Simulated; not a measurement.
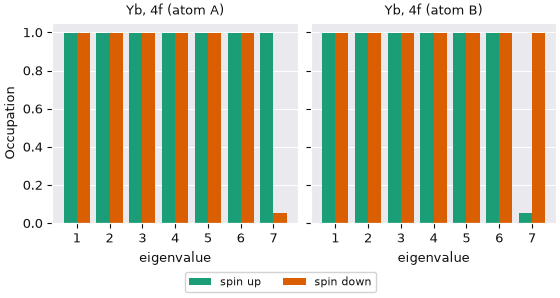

Eigenvalues of the local occupation matrix of the f shell, one panel for each unlike atom (Löwdin-orthogonalised atomic projectors).

System: Yb$_{2}$SeO$_{2}$, space group P-3m1 (No. 164), 5 atoms in the cell, Ce2O2S type.

Level of theory: DFT PBE+U, scalar-relativistic, plane waves, PAW, Ueff = 6 eV on Yb f, spin-polarised, 8×8×4 k mesh, 420 eV cutoff.

> What configuration do these occupations show?

Counting eigenvalues over 0.6 as filled, Yb (atom A) has 13 filled f states (f¹³), 7 up and 6 down; the eigenvalues sum to 13.0; Yb (atom B) has 13 filled f states (f¹³), 6 up and 7 down; the eigenvalues sum to 13.0. The small eigenvalues come from mixing with neighbours' orbitals.

The atoms aren't at rest in this cell (largest force 1.3 eV/Å), so the relaxed material can differ. Spin-orbit coupling is left out, which matters for Yb. Open shells can settle in several states, and this one need not be the lowest.

The PBE+U single point behind this (5 atoms in its input) took 9.3 s of wall time on 8 threads of Arm Neoverse N1, with a peak memory of 0.75 GiB. The host was shared, and the program was a development build.
